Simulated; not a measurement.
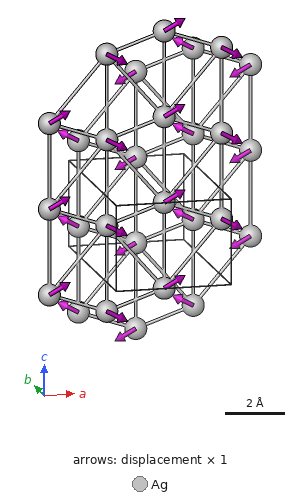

This is a relaxation of crystalline Ag (built on the N_62 type) (coarse preliminary run). The starting structure is drawn; purple arrows show the displacements (the part carried along by the change of the cell is left out), at their true length.

Style: ball-and-stick. Shown: the cell of the calculation, repeated 1 × 1 × 2 with one cell outlined, slightly off an axis.

Case: N type (Pnma, No. 62).

Computed with an electronic-structure code, DFT PBE, scalar-relativistic, plane waves, PAW.

The input:
```yaml
crystal:
  lattice:
    - [4.0266161149, 0.0, 0.0]
    - [0.0, 6.6754155975, 0.0]
    - [0.0, 0.0, 3.0023684276]
  atoms:
    - { symbol: Ag, position: [0.0205, 0.25, 0.6348] }
    - { symbol: Ag, position: [0.9795, 0.75, 0.3652] }
    - { symbol: Ag, position: [0.4795, 0.75, 0.1348] }
    - { symbol: Ag, position: [0.5205, 0.25, 0.8652] }
basis:
  ecutwfc: 420
kpoints:
  mp_grid: { grid: [4, 4, 6] }
hamiltonian:
  xc: pbe
scf:
  occupations: { method: gaussian, width: 0.1 }
  lower_state_search: "off"
output:
  forces: true
  stress: true
  eigenvalues: true
relax:
  adjacent_minimum: "off"
  f_tol: 0.04
  max_steps: 70
  cell: { stress_tol: 0.4 }
```

Question: What happened in the run?

Answer: After 13 accepted moves (15 points after the start) the energy has fallen by 8.778 eV per cell of the calculation. The largest force component goes from 6.3 to 0.003 eV/Å. Pressure: 48.23 GPa at the start and 0.09 GPa at the end. The SCF was repeated twice at an unchanged geometry on a basis and grid sized afresh for the cell, which shifted the energy by 36.6 meV per cell of the calculation at most. The largest moves relative to the cell, 0.86 Å, are those of Ag1, Ag2, Ag3 and Ag4. Ag3 goes along [−1 0 −1]. Cell: a 4.027 → 4.916 Å (+22.1 %), b 6.675 → 4.768 Å (−28.6 %), c 3.002 → 3.045 Å (+1.4 %). Volume −11.6 %. Some distances before and after: Ag1–Ag3 4.100 → 2.925 Å, Ag1–Ag4 2.129 → 2.891 Å, Ag1–Ag2 3.438 → 2.936 Å, Ag1–Ag4 (another image) 3.065 → 2.891 Å. New bonds form: Ag1–Ag3 (4.10 → 2.93 Å), Ag2–Ag4 (4.10 → 2.93 Å). Among the angles between lasting bonds that change: Ag4–Ag1–Ag4 82.1° → 116.4°, Ag4–Ag1–Ag4 150.0° → 180.0°, Ag4–Ag1–Ag4 142.1° → 116.4°. The space group (tolerance 0.01 Å) goes from Pnma (No. 62) to Cmcm (No. 63). The run took of the order of 110 core-seconds on a shared host.

Limits of the set-up: the k-point mesh is coarse for a cell with partly filled bands.
